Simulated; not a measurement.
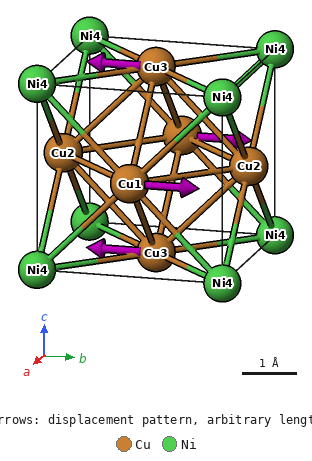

One vibrational mode of crystalline Cu3Ni (a generated structure) at the zone centre. The purple arrows are the displacements of the atoms (eigenvector over the root of the mass), of arbitrary overall length and sign. Style: ball-and-stick. Shown: the cell of the calculation, slightly off an axis.

Theory: DFT PBE, scalar-relativistic, plane waves, PAW. Settings: plane-wave cutoff 420 eV; k-point mesh 14 × 14 × 14; occupations fermi dirac; smearing width 0.15 eV; no spin polarisation.

The frequencies depend somewhat on the k-mesh and the smearing.

### What mode is this, and where does it lie in the spectrum?

This is the T₂u mode (triply degenerate; one member of the set is drawn) at 172 cm⁻¹, the lowest optical level, silent by symmetry (neither infrared- nor Raman-active). The Ni atoms stay at rest; all motion is along b; atoms of one kind move against one another, with no net shift of their sublattice.

Limits of the set-up: an element that often carries a moment was run without spin polarisation.

The PBE phonon run behind this needed 13 min (wall time) on one thread of Arm Neoverse V2, with a peak memory of 2.5 GiB. The command was `dft run input.yaml --threads 1 --pin off --max-ram 2560MiB --backend cpu --events-out ev --progress --plain --runs-dir out`. The host was shared with other jobs. The program was a development build.
